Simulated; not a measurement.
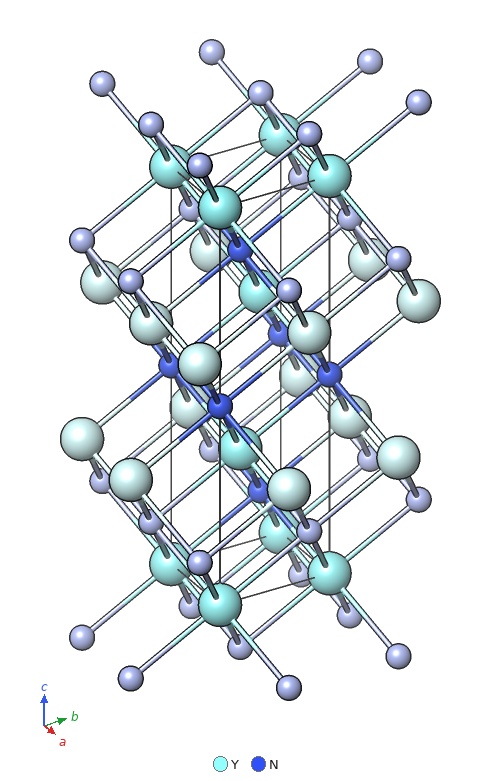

The crystal in a ball-and-stick representation, seen slightly off an axis. The parallelepiped is the conventional unit cell. Bonded neighbours in the next cells are drawn too, in fainter colours.

YN, space group R-3m (No. 166), a = 3.376 Å, b = 3.376 Å, c = 8.582 Å, α = 90.00°, β = 90.00°, γ = 120.00°. Origin of the cell: a structure type filled with these elements by a generator (whether the compound takes this form wasn't checked). The cell was then strained or its atoms displaced on purpose. It went into a calculation with the program.

This one geometry was computed with an electronic-structure code (DFT, plane waves, PAW) at three levels of theory: PBE, r2SCAN and HSE06. It was relaxed with r2SCAN and then strained.

Question: Which level gives the highest pressure at this volume, and what does that say about its equilibrium volume?

Answer: Highest: PBE (7.8 GPa), which points to the largest equilibrium volume. Lowest, with the smallest volume: HSE06 (5.5 GPa). Levels within 0.5 GPa of each other can't be told apart.

Question: How does the band gap change with the level of theory?

Answer: PBE: a gap of 0.06 eV, indirect; r2SCAN: a gap of 0.44 eV, indirect; HSE06: a gap of 0.95 eV, indirect.

Question: Collect the results in a table.

Answer:
| level | cutoff (eV) | k-mesh of the run's cell | gap (eV) | pressure (GPa) |
| --- | --- | --- | --- | --- |
| PBE | 420 | 10×10×10 | 0.06 | 7.8 |
| r2SCAN | 500 | 10×10×10 | 0.44 | 7.0 |
| HSE06 | 420 | 6×6×6 | 0.95 | 5.5 |

Gaps are taken on the k-mesh, the band path or extra points of each run.

Wall time of the runs with 2 atoms in the input: PBE single point, 1.5 s; r2SCAN single point, 4.2 s; HSE06 single point, 32 s. They ran on 2 threads of Arm Neoverse V1. Launch command: `dft run input.yaml --threads 2 --pin off --max-ram 2211MiB --backend cpu --events-out ev --progress --plain --runs-dir out`. This isn't a like-for-like benchmark. The hosts were shared with other jobs. The program was a development build.
